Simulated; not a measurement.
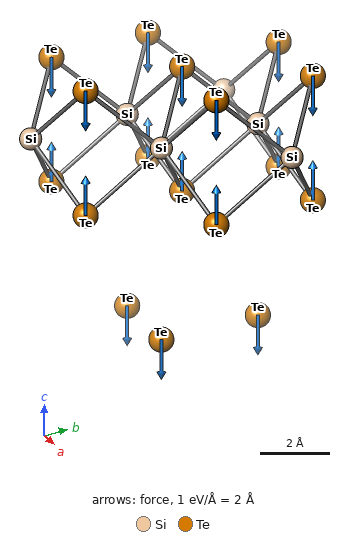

Starting geometry of a crystal of SiTe$_{2}$ (built on the 3R molybdenite_160 type) (coarse preliminary run) with the computed forces as blue arrows. The picture is a ball-and-stick view of the atoms within 5.8 Å of the atom that moves most (axes of the conventional cell (3 times the calculation's cell)), seen slightly off an axis. Lengths and directions refer to the drawn axes.

Case: 3R molybdenite type (R3m, No. 160).

Computed with an electronic-structure code, DFT PBE, scalar-relativistic, plane waves, PAW. (plane-wave cutoff 420 eV; k-point mesh 6 × 6 × 6; occupations gaussian; smearing width 0.1 eV; no spin polarisation; cell and atoms relaxed; force threshold 0.04 eV/Å; at most 70 steps)

**What follows when this structure is relaxed?**

It isn't relaxed: the largest force vector, on a Te atom, is 0.61 eV/Å. Measured relative to the changing cell, the final displacements run against the starting forces (cosine between the two patterns −1.00). Over 6 accepted moves (9 points after the start) the energy falls by 0.472 eV per cell of the calculation. The largest force component goes from 0.61 to 0.02 eV/Å. Pressure: −5.40 GPa at the start and 0.16 GPa at the end. The line search rejected the trial steps at points 6, 7 of the run, counted from 0. At 1 point the geometry stayed and the basis and grid were re-selected for the new cell (energy shift of 1.6 meV per cell of the calculation at most each time). The atom that moves furthest relative to the cell is a Te atom (0.27 Å along −c). By element the largest moves are Te 0.27 Å, Si 0.02 Å. Cell: a = b 3.945 → 3.867 Å (−2.0 %), c 22.914 → 18.357 Å (−19.9 %). Volume −23.0 %. Near-neighbour distances that change, for instance: Te–Te 4.509 → 3.419 Å, Si–Te 2.949 → 2.832 Å, Si–Te 2.949 → 2.860 Å. Among the angles between lasting bonds that change: Te–Si–Te 78.9° → 76.6°, Si–Te–Si 84.0° → 86.1°, Te–Si–Te 84.0° → 86.1°. The space group stays R3m (No. 160). The run took 80 s on 1 thread of Arm Neoverse V1, on a shared host, peak memory 0.4 GiB.
